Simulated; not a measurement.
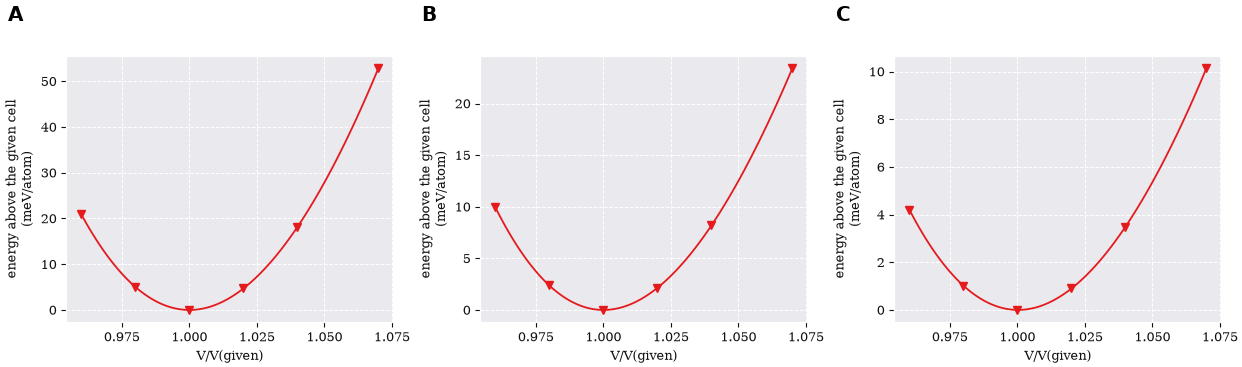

Each panel shows the energy above the given cell against V/V(given) for one of these solids: LuPO₄, I4_1/amd (No. 141), 11.5 Å³/atom; TlI, Pm-3m (No. 221), 38.2 Å³/atom; ZrOs, Pm-3m (No. 221), 17.5 Å³/atom.

Method: plane-wave density functional theory, PAW datasets, Gaussian smearing 0.05 eV: equation of state, the given cell scaled in volume with shape and atoms relaxed at each volume (as far as symmetry leaves them free); third-order Birch-Murnaghan fit. Level: r2SCAN, no spin polarisation.

### Which panel belongs to which solid?

A is ZrOs (energy above the given cell from 0.00 meV/atom to 52.90 meV/atom, V0 17.5 Å³/atom, B0 223 GPa); B is LuPO₄ (energy above the given cell from 0.00 meV/atom to 23.44 meV/atom, V0 11.46 Å³/atom, B0 157 GPa); C is TlI (energy above the given cell from 0.00 meV/atom to 10.15 meV/atom, V0 38.26 Å³/atom, B0 20 GPa).

Time and hardware: 18 of the runs behind this (inputs of 2 to 12 atoms) took 2.8 to 28 s of wall time each (median 3.9 s), on 2 to 4 threads of Arm Neoverse V1 or Arm Neoverse V2. The hosts were shared with other jobs. The program was a development build.
